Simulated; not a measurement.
System: SiC, space group Fm-3m (No. 225) (cell built by us, not taken from a database).

Input of the run:
```
crystal:
  lattice:
    - [0.0, 2.0053, 2.0053]
    - [2.0053, 0.0, 2.0053]
    - [2.0053, 2.0053, 0.0]
  atoms:
    - { symbol: Si, position: [0.0, 0.0, 0.0] }
    - { symbol: C, position: [0.5, 0.5, 0.5] }
basis:
  ecutwfc: 420
kpoints:
  mp_grid: { grid: [14, 14, 14] }
hamiltonian:
  xc: hse06
scf:
  occupations: { method: fermi_dirac, width: 0.15 }
output:
  forces: true
  stress: true
  eigenvalues: true
elastic:
  mode: relaxed_ion
  amplitude: 0.005
```

Launched with:
```bash
dft run input.yaml --threads 4 --pin off --max-ram 12288MiB --backend cpu --events-out ev --progress --plain --runs-dir out
```

How it was computed, with an electronic-structure code: elastic stress-strain coefficients at zero temperature from small strains of the given cell, Voigt order xx yy zz yz xz xy, Cartesian axes of the cell vectors; plane waves with PAW datasets, Γ-centred k mesh. Level: HSE06, no spin polarisation.

wave cutoff 420 eV; k mesh 14×14×14; occupations Fermi–Dirac; smearing width 0.15 eV; ions relaxed; strain amplitude 0.005.

Predict the Young's modulus as a function of direction in the xy, xz and yz planes.

Over all directions E runs from 410 to 861 GPa, a ratio of 2.1. E is 410 GPa along x, y and z alike, and 861 GPa along the body diagonal x + y + z. The Hill averages are K = 289 GPa and G = 291 GPa, Poisson's ratio 0.12; K/G = 0.99, below Pugh's empirical 1.75, a sign of brittle behaviour.

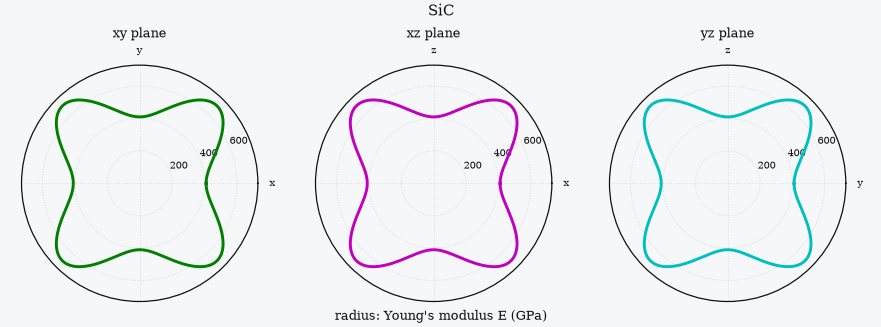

Note: bands overlap; metal sensitive to the k mesh.

Run time: the HSE06 elastic-constant run behind this (2 atoms in its input) took 5.1 min of wall time on 4 threads of Intel Xeon 6975P-C (Granite Rapids), with a peak memory of 4.2 GiB. The host was shared, so the time is rough. The program was a development build.
